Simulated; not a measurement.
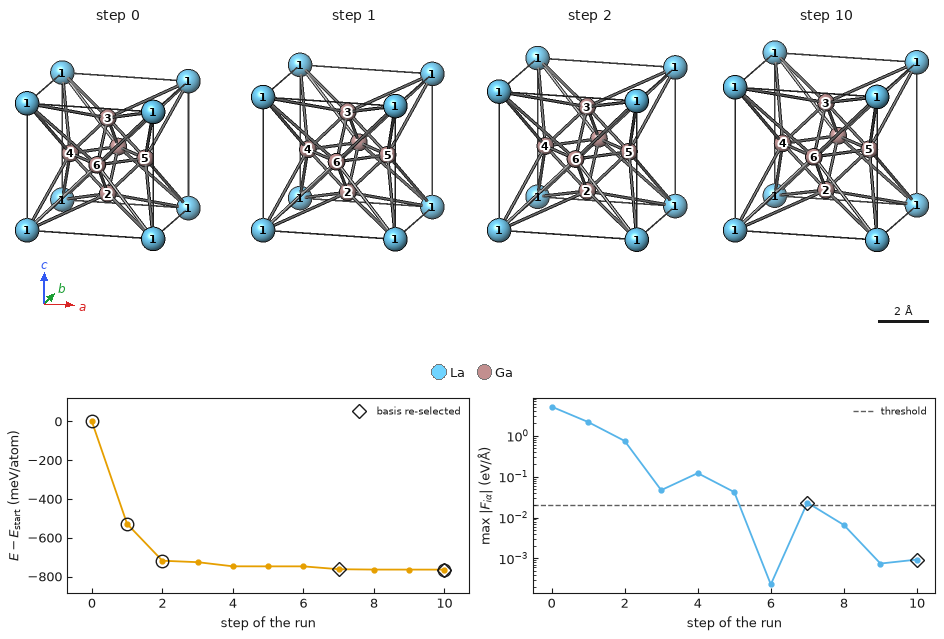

Frames of a relaxation of a crystal of LaGa$_{6}$ (a generated structure, set up in Pm-3m), marked on the history of the run. The picture is a ball-and-stick view of the cell of the calculation, seen slightly off an axis.

Theory: DFT, PAW plane waves, PBE.

Input file:
```yaml
crystal:
  lattice:
    - [5.247434, 0.0, 0.0]
    - [0.0, 5.247434, 0.0]
    - [0.0, 0.0, 5.247434]
  atoms:
    - { symbol: La, position: [0.0, 0.0, 0.0] }
    - { symbol: Ga, position: [0.5, 0.5, 0.2021] }
    - { symbol: Ga, position: [0.5, 0.5, 0.7979] }
    - { symbol: Ga, position: [0.2021, 0.5, 0.5] }
    - { symbol: Ga, position: [0.7979, 0.5, 0.5] }
    - { symbol: Ga, position: [0.5, 0.2021, 0.5] }
    - { symbol: Ga, position: [0.5, 0.7979, 0.5] }
  symmetry: { tolerance: 0.0003 }
kpoints:
  mp_grid: { grid: [4, 4, 4], shift: [0.5, 0.5, 0.5] }
magnetization:
  spin_polarized: false
scf:
  occupations: { method: methfessel_paxton, width: 0.0493 }
hamiltonian:
  pseudopotentials: { kind: paw }
  xc: pbe
basis:
  ecutwfc: 420
output:
  forces: true
  stress: true
  eigenvalues: true
  write_density: true
  write_potential: true
  elf: true
  volumetric_format: npy
relax:
  max_steps: 40
  cell: {}
  f_tol: 0.02
  max_displacement: 0.05
```

Command:
```bash
dft run input.yaml --threads 1 --pin off --max-ram 2560MiB --backend cpu --events-out ev --progress --plain --runs-dir out
```

> What happens along the run?

Over 8 accepted moves (10 points after the start) the energy falls by 764 meV per atom. The largest force component goes from 5.2 to 0.00094 eV/Å. The pressure goes from 35.14 to 0.00 GPa. The SCF was repeated twice at an unchanged geometry on a basis and grid sized afresh for the cell, which shifted the energy by 14.7 meV per atom at most. The largest moves relative to the cell, 0.045 Å, are those of Ga2, Ga3, Ga4, Ga5, Ga6 and Ga7. Ga3 goes along +c. La stays in place. Cell: a = b = c 5.247 → 5.912 Å (+12.7 %). Volume +43.0 %. Some distances before and after: La1–Ga2 3.859 → 4.336 Å, Ga2–Ga4 2.211 → 2.554 Å, Ga2–Ga3 2.121 → 2.300 Å. The space group stays Pm-3m (No. 221). Cost: 42 s on 1 thread of Intel(R) Xeon(R) Platinum 8488C (Sapphire Rapids) (shared host), peak memory 0.5 GiB. Energy changes below include the shifts from bases selected anew. From step 0 to 1: Ga atoms move most (0.02 Å), volume +15.4 %, energy −528 meV per atom. From step 1 to 2: volume +12.8 %, energy −190 meV per atom. From step 2 to 10: volume +9.8 %, energy −45.9 meV per atom.

```csv
step,"E − E(0), meV/atom","largest force component, eV/Å","pressure, GPa","volume, Å³/atom",note
0,0.00,5.1631,35.14,20.642,
1,-528.48,2.1735,14.82,23.830,
2,-718.41,0.7488,4.45,26.888,
3,-725.82,0.0468,-3.43,30.753,
4,-747.23,0.1220,-0.15,28.926,
5,-747.46,0.0419,0.01,28.832,
6,-747.48,0.0002,0.00,28.831,
7,-762.17,0.0231,0.99,28.831,"same geometry, new basis"
8,-764.06,0.0066,0.26,29.340,
9,-764.18,0.0007,0.01,29.525,
10,-764.29,0.0009,0.00,29.525,"same geometry, new basis"
```
